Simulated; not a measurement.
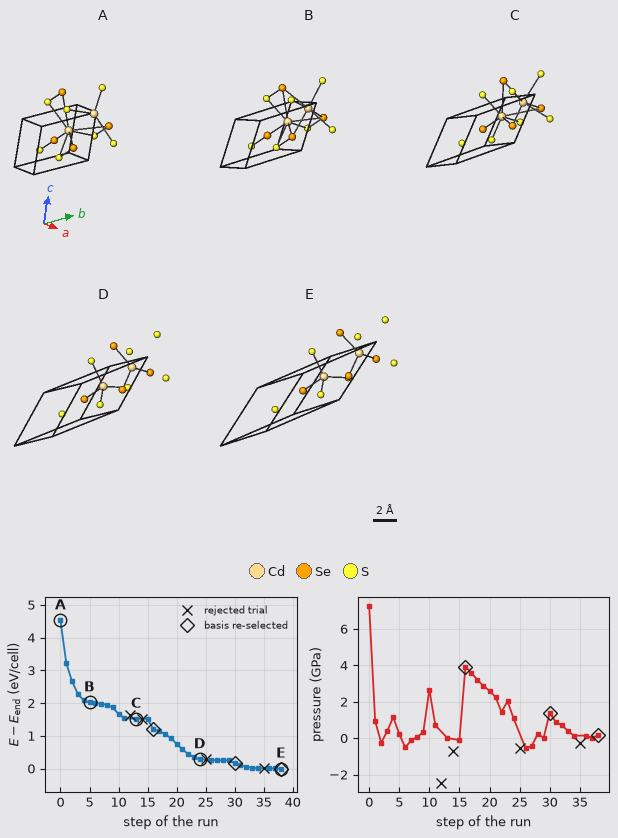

Frames of a relaxation of solid Cd2SeS (a generated structure, set up in R3m) (coarse preliminary run), marked on the history of the run. Style: ball-and-stick. Shown: the cell of the calculation, slightly off an axis.

Method: DFT PBE, scalar-relativistic, plane waves, PAW. Settings: plane-wave cutoff 420 eV; k-point mesh 6 × 6 × 6; occupations gaussian; smearing width 0.1 eV; no spin polarisation; cell and atoms relaxed; force threshold 0.04 eV/Å; at most 70 steps.

Question: Describe the path.

Answer: Over 31 accepted moves (38 points after the start) the energy falls by 4.525 eV per cell of the calculation. The largest force component goes from 6.6 to 0.0067 eV/Å. The pressure goes from 7.28 to 0.15 GPa. The line search rejected the trial steps at points 12, 14, 25, 35 of the run, counted from 0. The SCF was repeated 3 times at an unchanged geometry on a basis and grid sized afresh for the cell, which shifted the energy by 0.311 eV per cell of the calculation at most. A Cd atom moves most relative to the cell: 1.90 Å along [−1 −1 −1]. By element the largest moves are Cd 1.90 Å, Se 0.98 Å, S 0.94 Å. The drawn cell changes as follows: a = b = c 5.161 → 8.083 Å (+56.6 %), α 65.4° → 31.1°, β 65.4° → 31.1°, γ 65.4° → 31.1°; the volume changes by +14.8 %. Some distances before and after: S–Se 2.150 → 4.135 Å, Cd–Se 3.730 → 5.218 Å, Cd–Se 3.712 → 2.578 Å, Cd–Se 2.153 → 3.106 Å. New near contacts form: Cd–Se (3.71 → 2.58 Å). Near contacts open: S–Se (2.15 → 4.13 Å). The space group stays R3m (No. 160). Cost: 4.3 min on 1 thread of Intel(R) Xeon(R) 6975P-C (Granite Rapids) (shared host), peak memory 0.59 GiB. Energy changes below include the shifts from bases selected anew. From step 0 to 5: a Cd atom moves most (0.81 Å), volume −9.3 %, energy −2.504 eV per cell of the calculation. From step 5 to 13: the Se atom moves most (0.48 Å), volume −4.6 %, energy −0.501 eV per cell of the calculation. From step 13 to 24: the S atom moves most (0.59 Å), volume +15.5 %, energy −1.235 eV per cell of the calculation. From step 24 to 38: the S atom moves most (0.18 Å), volume +14.9 %, energy −0.285 eV per cell of the calculation.

| step | E − E(0), meV/atom | largest force component, eV/Å | pressure, GPa | volume, Å³/atom | note |
| --- | --- | --- | --- | --- | --- |
| 0 | 0.00 | 6.6306 | 7.28 | 27.183 |  |
| 1 | -326.02 | 1.9750 | 0.94 | 27.344 |  |
| 2 | -465.90 | 1.1730 | -0.24 | 26.185 |  |
| 3 | -561.20 | 0.5230 | 0.38 | 24.829 |  |
| 4 | -610.54 | 0.0710 | 1.17 | 24.309 |  |
| 5 | -625.95 | 0.1299 | 0.23 | 24.657 |  |
| 6 | -629.04 | 0.2902 | -0.51 | 25.327 |  |
| 7 | -636.07 | 0.2431 | -0.11 | 25.180 |  |
| 8 | -644.26 | 0.2491 | 0.08 | 25.297 |  |
| 9 | -663.87 | 0.7613 | 0.33 | 25.136 |  |
| 10 | -715.04 | 1.0121 | 2.67 | 23.684 |  |
| 11 | -745.42 | 0.1536 | 0.71 | 23.131 |  |
| 13 | -751.21 | 0.0767 | 0.01 | 23.523 |  |
| 14 | -750.87 | 0.1037 | -0.71 | 23.774 | rejected |
| 16 | -829.37 | 0.1008 | 3.93 | 23.602 | same geometry, new basis |
| 17 | -844.90 | 0.0996 | 3.60 | 23.786 |  |
| 19 | -898.47 | 0.0987 | 2.88 | 24.410 |  |
| 20 | -941.35 | 0.0917 | 2.60 | 24.909 |  |
| 22 | -1019.90 | 0.0749 | 1.44 | 26.309 |  |
| 23 | -1045.24 | 0.1007 | 2.04 | 26.455 |  |
| 25 | -1057.37 | 0.2447 | -0.56 | 28.240 | rejected |
| 26 | -1064.82 | 0.1562 | -0.55 | 27.770 |  |
| 28 | -1067.62 | 0.0220 | 0.23 | 27.410 |  |
| 29 | -1067.81 | 0.0051 | 0.03 | 27.498 |  |
| 31 | -1106.67 | 0.0449 | 0.90 | 28.138 |  |
| 32 | -1117.47 | 0.0176 | 0.72 | 28.854 |  |
| 34 | -1127.88 | 0.0293 | 0.14 | 30.522 |  |
| 35 | -1124.77 | 0.1622 | -0.24 | 31.052 | rejected |
| 37 | -1129.12 | 0.0068 | 0.02 | 31.194 |  |
| 38 | -1131.18 | 0.0067 | 0.15 | 31.194 | same geometry, new basis |
